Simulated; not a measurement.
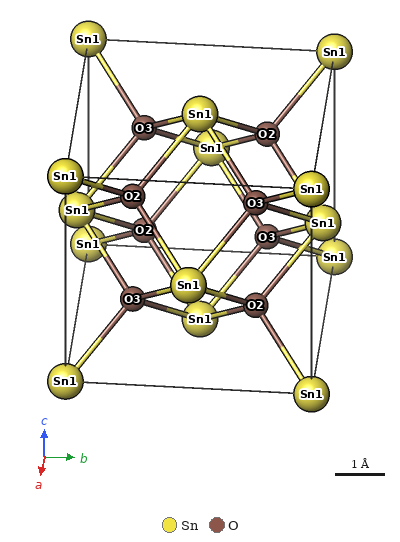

**Figure 1.** The structure (ball-and-stick view of the cell 4 times as large as that of the calculation, set on its symmetry axes, seen at an oblique angle; atoms are numbered from 1 in the order of the input). Near neighbours in the crystal (not all of them lie inside the picture): Sn has 8 O at 2.22 Å; O has 4 Sn at 2.22 Å.

**What a change does: band-structure calculation on SnO$_{2}$**

System: SnO$_{2}$ (Fm-3m, 3 atoms in the cell).
Method of the first run: DFT, r2SCAN, plane waves, PAW, no spin polarisation.

The structure was built on a prototype by a generator. The geometry comes from this level: r2SCAN (a point of a series of strains). Text and figures count atoms from 1; the logs count them from 0 in places.

### Input, the first run
```yaml
crystal:
  lattice:
    - [0.0, 2.5595616802, 2.5595616802]
    - [2.5595616802, 0.0, 2.5595616802]
    - [2.5595616802, 2.5595616802, 0.0]
  atoms:
    - { symbol: Sn, position: [0.0, 0.0, 0.0] }
    - { symbol: O, position: [0.25, 0.25, 0.25] }
    - { symbol: O, position: [0.75, 0.75, 0.75] }
kpoints:
  mp_grid: { grid: [8, 8, 8] }
  band_path:
    path:
      - [0.0, 0.0, 0.0]
      - [0.5, 0.0, 0.5]
      - [0.625, 0.25, 0.625]
      - [0.375, 0.375, 0.75]
      - [0.5, 0.5, 0.5]
      - [0.5, 0.25, 0.75]
    npoints: 1
hamiltonian:
  xc: r2scan
scf:
  occupations: { method: fermi_dirac, width: 0.02 }
  n_extra_bands: 4
output:
  forces: true
  stress: true
  eigenvalues: true
```

Hardware: 4 threads of an Arm (aarch64) CPU, shared host.

### Output, shortened to warnings, some set-up lines, iterations and results (the first run)
```
Basis set: ecut = 500 eV, 869 PW (Γ), exchange–correlation on 108×108×108 points (64 copies of the dense FFT grid, shifted against one another)
Symmetry: 48 space group operations
k-points: 29 of 512
Initial density: superposition of atomic densities (neutral atoms: chi_scale 0, normalization atom), corrected by the library's trained network
[...]
SCF iter   1: F=—  HF=-7175.295860 eV  |F-HF|=—  |Δ(HF+E_count)|=         —  Δρ=1.55e-2  dr2=8.05e-2  dr2_τ=1.32e-1  ethr=1.77e-3  ⟨swp⟩=6.0  Hψ=2488  notcnv=0
SCF iter   2: F=—  HF=-7175.352776 eV  |F-HF|=—  |Δ(HF+E_count)|=   5.69e-2  Δρ=8.62e-3  dr2=8.97e-3  dr2_τ=3.30e-3  ethr=3.10e-4  ⟨swp⟩=2.3  Hψ=1076  notcnv=0
SCF iter   3: F=—  HF=-7175.351334 eV  |F-HF|=—  |Δ(HF+E_count)|=   1.44e-3  Δρ=3.23e-3  dr2=1.89e-3  dr2_τ=1.27e-4  ethr=3.45e-5  ⟨swp⟩=2.0  Hψ=794  notcnv=0
SCF iter   4: F=—  HF=-7175.351188 eV  |F-HF|=—  |Δ(HF+E_count)|=   1.46e-4  Δρ=1.10e-3  dr2=1.63e-4  dr2_τ=1.18e-5  ethr=7.27e-6  ⟨swp⟩=1.0  Hψ=493  notcnv=0
SCF iter   5: F=—  HF=-7175.351184 eV  |F-HF|=—  |Δ(HF+E_count)|=   4.40e-6  Δρ=2.39e-4  dr2=6.96e-6  dr2_τ=5.64e-7  ethr=6.27e-7  ⟨swp⟩=1.0  Hψ=493  notcnv=0
SCF iter   6: F=—  HF=-7175.351183 eV  |F-HF|=—  |Δ(HF+E_count)|=   2.31e-7  Δρ=3.32e-5  dr2=1.51e-7  dr2_τ=1.29e-8  ethr=2.68e-8  ⟨swp⟩=1.8  Hψ=652  notcnv=0
SCF iter   7: F=-7175.351183 eV  HF=-7175.351183 eV  |F-HF|=3.07e-10  |Δ(HF+E_count)|=   3.91e-9  Δρ=2.27e-6  dr2=8.14e-10  dr2_τ=2.89e-11  ethr=3.85e-10  ⟨swp⟩=4.2  Hψ=1561  …
SCF 1 converged in 7 iterations: F = -7175.351183 eV  dr2 = 8.14e-10
NSCF: frozen V_eff on 6 k-points
SCF converged after 7 iterations
Free energy (F): -7175.351183 eV
Harris-Foulkes:  -7175.351183 eV  (|F-HF|=3.07e-10)
Internal energy: -7175.351183 eV  (E = F + TS)
E sigma→0 (E₀):  -7175.351183 eV
Entropy (-TS):   -0.000000 eV (-0.000 meV/atom)
Fermi energy:    11.159713 eV
--- Per-component energies (eV) ---
  E_band       = -39.940587
  E_kinetic    = 542.264046
  E_local      = -1213.897509  (includes V_loc(G=0)·N_el)
  E_nonlocal   = 65.319154
  E_hartree    = 657.723682
  E_xc         = -517.955372
  E_vxc        = -311.226727  (∫ρ·V_xc dr)
  E_paw        = -4491.983487  (= ΣΔE_a)
  E_vpaw       = -457.260902  (= ΣTr[D̂ρ^β])
  E_aug_tail   = 0.002050  (compensation charges beyond the density's cutoff)
  E_vtau       = 19.412418  (kinetic-family band-sum trace: ∫τ·v_τ [+ j·A + Jᵃ·Aᵃ] dr)
  E_ewald      = -2217.495185
  E_core_change = 0.671438  (= ΣΔE_core)
  E_smearing   = -0.000000  (= −TS)
  E_closure    = -0.000000  (closes the sum)
  Σ components = -7175.351183   (vs F -7175.351183, Δ=0.00e0)
--- Forces (eV/Å), atoms counted from 1 ---
  atom   1  Sn    -0.00000000     0.00000000    -0.00000000
  atom   2  O      0.00000000    -0.00000000    -0.00000000
  atom   3  O      0.00000000    -0.00000000    -0.00000000
  max |Σ_I F_I| component: 1.16e-17 eV/Å
--- Stress (GPa, compression-positive) ---
       -6.480368       0.000000       0.000000
        0.000000      -6.480368       0.000000
       -0.000000      -0.000000      -6.480368
  P = ⅓ Tr σ = -6.4804 GPa (-64.804 kbar)
```

The second run used a changed input.

### The two runs side by side

| quantity | the first run | the second run |
| --- | --- | --- |
| outcome | converged | converged |
| free energy per atom (eV) | −2391.7837 | −2386.0747 |
| gap on the mesh (eV) | 0.52 | 0.00 |
| pressure (GPa) | −6.48 | 2.84 |
| largest force (eV/Å) | 0.000 | 0.000 |
| SCF iterations | 7 | 6 |
| irreducible k-points | 29 | 29 |
| plane waves at Γ | 869 | 645 |

Which change of the input explains these differences?

The change (lines with − go, lines with + come):
```diff
-  xc: r2scan
+  xc: pbe
```

The total energies belong to different methods, so their difference says nothing on which is more stable or more accurate. The gap of 0.52 eV on the mesh closes. The pressure goes from −6.48 to 2.84 GPa. The functional changes from r2SCAN to PBE. The SCF takes 6 iterations against 7. The default cutoff goes from 500 to 420 eV with the change. The plane waves at Γ go from 869 to 645.

### Output, shortened to warnings, some set-up lines, iterations and results (the second run)
```
Basis set: ecut = 420 eV, 645 PW (Γ), exchange–correlation on 50×50×50 points (8 copies of the dense FFT grid, shifted against one another)
Symmetry: 48 space group operations
k-points: 29 of 512
Initial density: superposition of atomic densities (neutral atoms: chi_scale 0, normalization atom), corrected by the library's trained network
[...]
SCF iter   1: F=—  HF=-7158.226081 eV  |F-HF|=—  |Δ(HF+E_count)|=         —  Δρ=5.06e-3  dr2=8.10e-3  ethr=1.77e-3  ⟨swp⟩=6.0  Hψ=2480  notcnv=0
SCF iter   2: F=—  HF=-7158.224248 eV  |F-HF|=—  |Δ(HF+E_count)|=   1.83e-3  Δρ=2.96e-3  dr2=2.12e-3  ethr=3.11e-5  ⟨swp⟩=2.1  Hψ=1033  notcnv=0
SCF iter   3: F=—  HF=-7158.223814 eV  |F-HF|=—  |Δ(HF+E_count)|=   4.34e-4  Δρ=5.98e-4  dr2=6.73e-5  ethr=8.15e-6  ⟨swp⟩=2.0  Hψ=772  notcnv=0
SCF iter   4: F=—  HF=-7158.224069 eV  |F-HF|=—  |Δ(HF+E_count)|=   2.55e-4  Δρ=8.12e-5  dr2=1.57e-6  ethr=2.59e-7  ⟨swp⟩=2.0  Hψ=795  notcnv=0
SCF iter   5: F=-7158.224075 eV  HF=-7158.224075 eV  |F-HF|=3.73e-8  |Δ(HF+E_count)|=   6.15e-6  Δρ=8.96e-6  dr2=1.01e-8  ethr=6.05e-9  ⟨swp⟩=2.2  Hψ=883  notcnv=0
SCF iter   6: F=-7158.224075 eV  HF=-7158.224075 eV  |F-HF|=1.81e-9  |Δ(HF+E_count)|=   4.65e-8  Δρ=2.71e-6  dr2=1.56e-9  ethr=3.87e-11  ⟨swp⟩=2.9  Hψ=1809  notcnv=0
SCF 1 converged in 6 iterations: F = -7158.224075 eV  dr2 = 1.56e-9
NSCF: frozen V_eff on 6 k-points
SCF converged after 6 iterations
Free energy (F): -7158.224075 eV
Harris-Foulkes:  -7158.224075 eV  (|F-HF|=1.81e-9)
Internal energy: -7158.223795 eV  (E = F + TS)
E sigma→0 (E₀):  -7158.223935 eV
Entropy (-TS):   -0.000280 eV (-0.093 meV/atom)
Fermi energy:    11.252776 eV
--- Per-component energies (eV) ---
  E_band       = -20.289281
  E_kinetic    = 540.928756
  E_local      = -1212.828527  (includes V_loc(G=0)·N_el)
  E_nonlocal   = 66.857234
  E_hartree    = 655.400588
  E_xc         = -527.464079
  E_vxc        = -282.032903  (∫ρ·V_xc dr)
  E_paw        = -4463.627446  (= ΣΔE_a)
  E_vpaw       = -444.021473  (= ΣTr[D̂ρ^β])
  E_aug_tail   = 0.004864  (compensation charges beyond the density's cutoff)
  E_ewald      = -2217.495185
  E_smearing   = -0.000280  (= −TS)
  E_closure    = 0.000000  (closes the sum)
  Σ components = -7158.224075   (vs F -7158.224075, Δ=0.00e0)
--- Forces (eV/Å), atoms counted from 1 ---
  atom   1  Sn    -0.00000000     0.00000000     0.00000000
  atom   2  O      0.00000000     0.00000000     0.00000000
  atom   3  O      0.00000000     0.00000000     0.00000000
  max |Σ_I F_I| component: 6.94e-18 eV/Å
--- Stress (GPa, compression-positive) ---
        2.841146       0.000000       0.000000
        0.000000       2.841146      -0.000000
       -0.000000       0.000000       2.841146
  P = ⅓ Tr σ = 2.8411 GPa (28.411 kbar)
```

For the first run: The cell is under a tension of 6.5 GPa at this level, so it is not at its volume of zero pressure.

Wall-clock times with 3 atoms in the input: PBE single point, 0.44 s; r2SCAN single point, 1 s. They ran on 4 threads (processor not recorded). Each time covers all that its run computed. The program was a development build.
